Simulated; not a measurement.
## Run report: FeO, single-point calculation (part 1 of 3)

FeO (F-43m, 2 atoms in the cell), computed with DFT LDA+U+J, scalar-relativistic, plane waves, PAW, U = 3 eV, J = 0.7 eV on Fe atom 1 d, spin-polarised.

The structure was built on a prototype by a generator; it need not be a known phase. It belongs to a series of runs on one base structure; here: ferromagnetic start, free, natural orbitals of the symmetric run filled by rank. Figures and captions count atoms from 1; the log counts them from 0 in places.

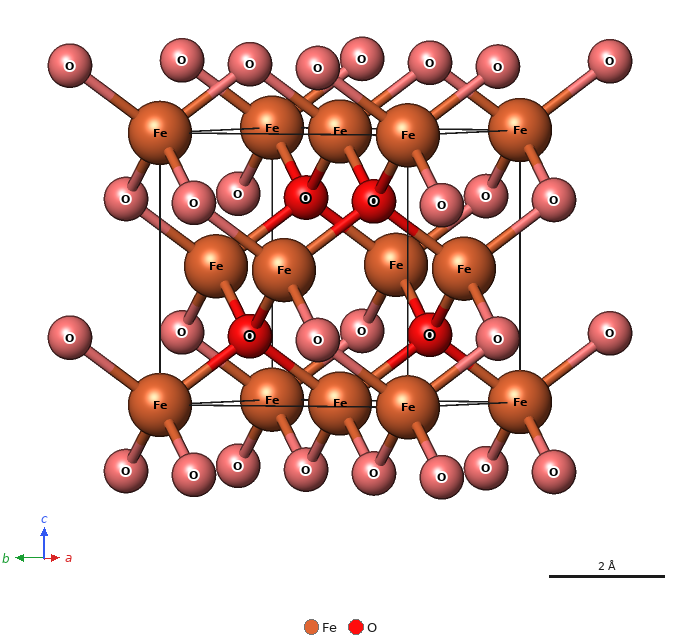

*The structure as given in the input (ball-and-stick view of the cell 4 times as large as that of the calculation, set on its symmetry axes, seen at an oblique angle; neighbours outside the cell are drawn fainter).*

Near neighbours in the crystal (not all of them lie inside the picture): Fe has 4 O at 2.06 Å; O has 4 Fe at 2.06 Å.

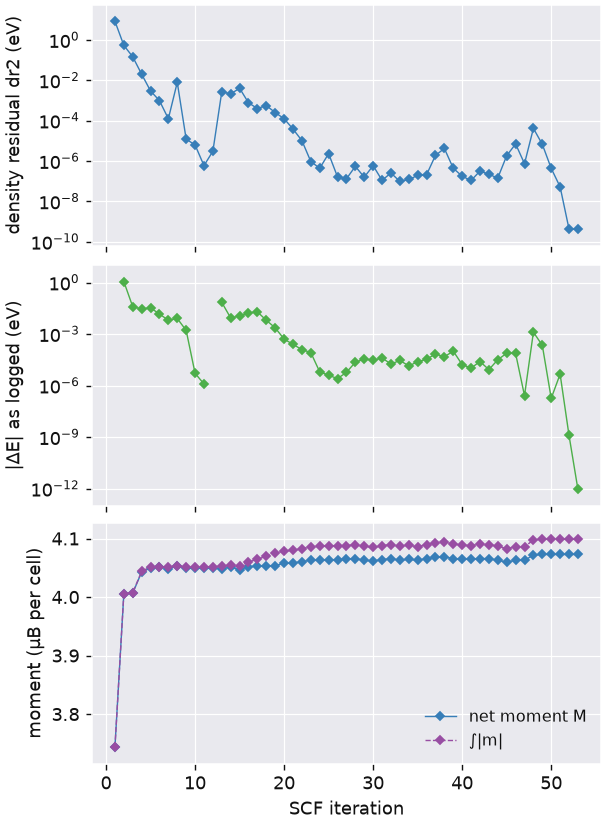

*Convergence of the self-consistent field: density residual dr2, size of the energy change and magnetic moment against the SCF iteration.*

The residual falls unevenly and jumps up by a factor of two or more 13 times on the way down. The net moment goes from 3.7 to 4.1 μB per cell.

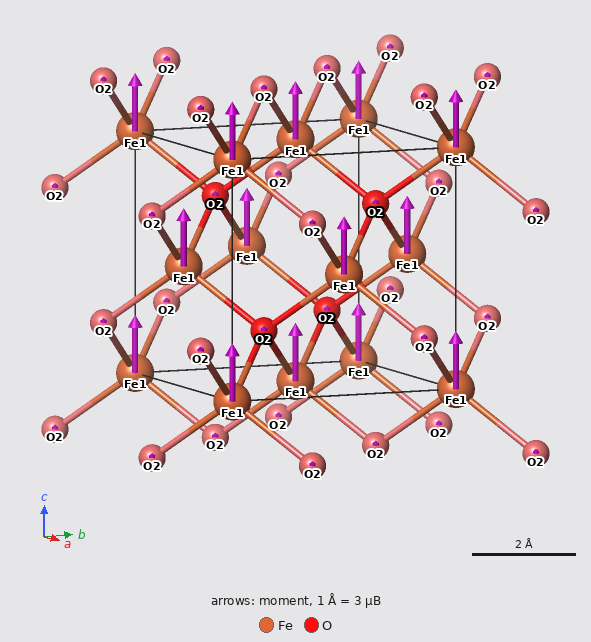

*Magnetic moments of the sites as pink arrows (ball-and-stick view of the cell 4 times as large as that of the calculation, set on its symmetry axes, seen slightly off an axis; neighbours outside the cell are drawn fainter; atoms are numbered from 1 in the order of the input); small moments hardly show. The run is collinear, so the axis drawn is arbitrary.*

Site moments: Fe1 (3.44 μB); O2 (0.28 μB). They are counted near the atoms and needn't add up to the moment of the cell.

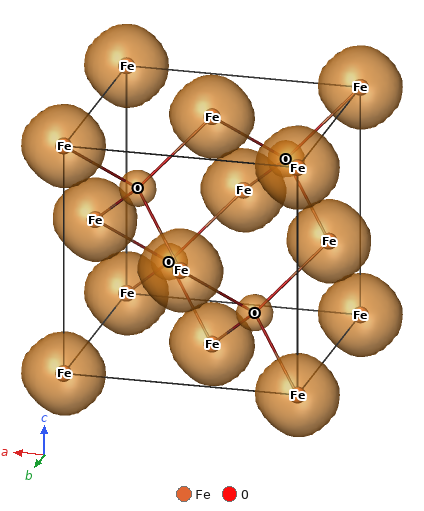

*Isosurface of the spin density at +0.3 e/Å³ (orange), seen at an oblique angle. Sticks mark near contacts. The outline is the cell set on symmetry axes.*

The cell of the calculation (2 atoms) carries 4.1 μB net. The plotted fields are those of the smooth pseudo-waves, so they aren't physical inside the PAW spheres.

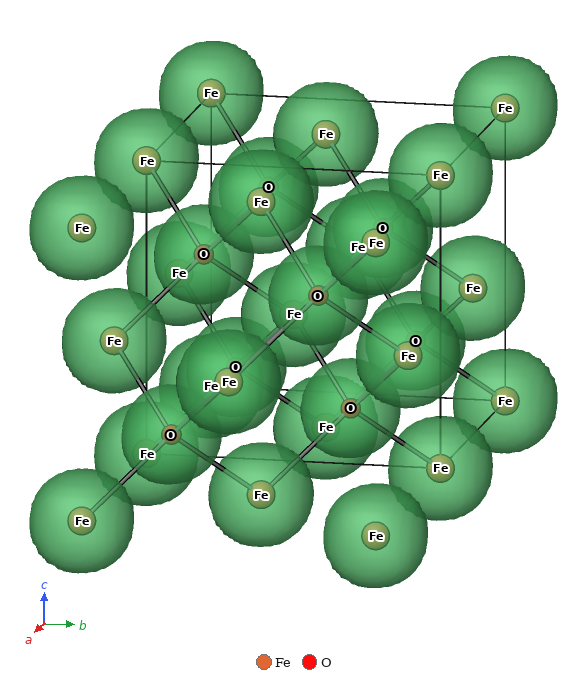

*Isosurface of the valence charge density (pseudo) at 0.8 e/Å³ (green), seen slightly off an axis. Sticks mark near contacts. The outline is the cell set on symmetry axes.*

At this value the density breaks into separate islands; it holds about 80 % of the electrons treated as valence (semicore included). It is pinched off along the Fe–O (2.06 Å) contacts. On the grid the lowest density along these lines, outside the cores, is 0.53 e/Å³ (Fe–O, 2.06 Å).

The input and output of the run follow.

Input:
```yaml
crystal:
  lattice:
    - [0.0, 2.38188308, 2.38188308]
    - [2.38188308, 0.0, 2.38188308]
    - [2.38188308, 2.38188308, 0.0]
  atoms:
    - { symbol: Fe, position: [0.0, 0.0, 0.0], spin: 4.0 }
    - { symbol: O, position: [0.25, 0.25, 0.25] }
basis:
  ecutwfc: 420
  ecutrho_ratio: 4
kpoints:
  mp_grid: { grid: [7, 7, 7] }
hamiltonian:
  xc: lda
  hubbard:
    sites:
      - { site: 0, l: d, u: 3.0, j: 0.7, starting_ns: [{ spin: up, occupation_matrix: s0up }, { spin: down, occupation_matrix: s0down }] }
    occupation_matrices:
      s0up:
        matrix:
          - [0.97, 0.0, 0.0, 0.0, 0.0]
          - [0.0, 0.97, 0.0, 0.0, 0.0]
          - [0.0, 0.0, 0.97, 0.0, 0.0]
          - [0.0, 0.0, 0.0, 0.97, 0.0]
          - [0.0, 0.0, 0.0, 0.0, 0.97]
      s0down:
        matrix:
          - [0.02, 0.0, 0.0, 0.0, 0.0]
          - [0.0, 0.02, 0.0, 0.0, 0.0]
          - [0.0, 0.0, 0.02, 0.0, 0.0]
          - [0.0, 0.0, 0.0, 0.02, 0.0]
          - [0.0, 0.0, 0.0, 0.0, 0.97]
    ns_hold: { iters: 10 }
scf:
  occupations: { method: gaussian, width: 0.05 }
  lower_state_search: "off"
  max_iter: 150
output:
  forces: true
  stress: true
  eigenvalues: true
  populations: true
  hubbard: { sites: [{ site: 0, l: d }] }
  write_density: true
  write_potential: true
  elf: true
  volumetric_format: npy
magnetization:
  spin_polarized: true
```

Launch command:
```bash
dft run input.yaml --threads 2 --pin off --max-ram 3072MiB --backend cpu --events-out ev --progress --plain --runs-dir out
```

The program's output:
```
Warning: crystal.symmetry: narrowed to the stabiliser of the occupation matrices — unitary ops 24 → 8; lowered by the specified shell (site 0, l: d); largest admitted image defect 8.9e-16, smallest excluded 9.5e-1 — at a splitting's scale: the group the occupation matrices' own texture admits
Fe: projections on atomic orbitals take those of the free atom [Ne] 3s2 3p6 3d6 4s2, of charge +0.00 (hamiltonian.pseudopotentials.projection_atoms); the dataset's partial waves leave at most 1.1e-6 of an orbital's norm unspanned inside its sphere
O: projections on atomic orbitals take those of the free atom [He] 2s2 2p4, of charge +0.00 (hamiltonian.pseudopotentials.projection_atoms); the dataset's partial waves leave at most 1.9e-8 of an orbital's norm unspanned inside its sphere
Engine: dft, aarch64-unknown-linux-gnu
Pseudopotentials: kind: paw
Pseudopotential: Fe, paw, valence charge 16, recommended cutoff 420 eV (normal), Fe.paw
Pseudopotential: O, paw, valence charge 6, recommended cutoff 420 eV (normal), O.paw
Functional definition: SPW92
  exchange = slater_x
  correlation = pw_c
Crystal: 2 atoms, lattice volume = 27.027 Å³
Basis set: ecut = 420 eV, 531 PW (Γ)
Bands: 17, of which v1, the nominal top of the filled ones, is band 11 counted from 1 (10 counted from 0)
Symmetry: 8 space group operations
k-points: 40 of 343 (time reversal used)
Non-local potential: Fe, projectors of the file, l = 0: 3, l = 1: 2, l = 2: 3, l = 3: 1
Non-local potential: O, projectors of the file, l = 0: 2, l = 1: 2, l = 2: 1
PAW form: soft (Blöchl's): semilocal exchange-correlation on the pseudo side does not see the compensation charge
PAW frozen core: Fe, regenerated for the run's functional, and the local potential with it (the file was generated under x = pbe(κ = 0.804, μ = 0.2195149727645171), c = pbe(β = 0.06672455060314922))
PAW frozen core: O, regenerated for the run's functional, and the local potential with it (the file was generated under x = pbe(κ = 0.804, μ = 0.2195149727645171), c = pbe(β = 0.06672455060314922))
PAW one-centre angular grid: Fe, 590 points (default); XC on 64 Gauss nodes
PAW one-centre angular grid: O, 110 points (default); XC on 64 Gauss nodes
Initial density: superposition of atomic densities (chi_scale 0.1, normalization cell, long waves kept (reshape's long-wave potential 0.00 eV rms))
Starting moments: Σ|m| = 4 μB on 1 of 2 sites
Initial wavefunctions: pseudopotential atomic-orbital guess
Functional: x = slater, c = lda
```

The run behind this (2 atoms in its input) took 22 s (wall time) on 2 threads of Arm Neoverse V2, with a peak memory of 0.36 GiB. The host was shared with other jobs. The program was a development build.
